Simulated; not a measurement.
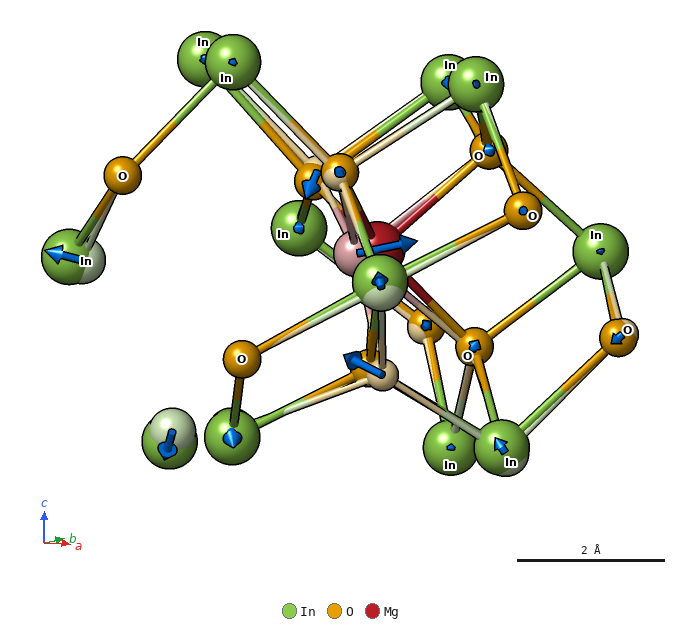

This is a relaxation of a defect cell of composition In31O47Mg. The starting structure is drawn faded, the final one solid; blue arrows show the displacements, 3 times their true length.

Style: ball-and-stick. Shown: the atoms within 4.2 Å of the atom that moves most (axes of the cell of the calculation (origin shifted)), from a free direction.

Computed with an electronic-structure code, DFT, PBEsol, PAW, plane waves. Set-up: plane-wave cutoff 420 eV; k-point mesh 1 × 1 × 1; mesh shifted by (0.25, 0.25, 0.25); collinear spin; atoms relaxed in a fixed cell; force threshold 0.03 eV/Å; at most 80 steps.

What did the optimiser do to the structure, and how much energy did it gain?

Answer. The largest move is that of the Mg atom, 0.29 Å along [3 3 1]. By element the largest moves are Mg 0.29 Å, O 0.28 Å, In 0.20 Å. The lattice vectors keep their values. Among the contacts that change: Mg–O 2.259 → 2.035 Å, Mg–O 2.310 → 2.116 Å, Mg–O 2.247 → 2.105 Å, In–O 2.150 → 2.256 Å. Among the angles between lasting bonds that change: In–O–Mg 97.5° → 119.6°, O–Mg–O 163.9° → 145.4°, O–Mg–O 112.9° → 125.7°. The energy falls by 1.606 eV per cell of the calculation in 3 geometry steps. Largest force component: 1.3 eV/Å at the start, 0.021 eV/Å at the end.

Timing: the PBEsol relaxation behind this (79 atoms in its input) needed 5.8 s (wall time) on one NVIDIA GB200 GPU, with 8 threads of Arm Neoverse V2. Command: `dft run in.yaml --threads 8 --pin off --max-ram 118750MiB --runs-dir r --events-out ev --progress --plain --backend cuda --devices 0, --max-vram 170GiB`. The host was shared, and the program was a development build.
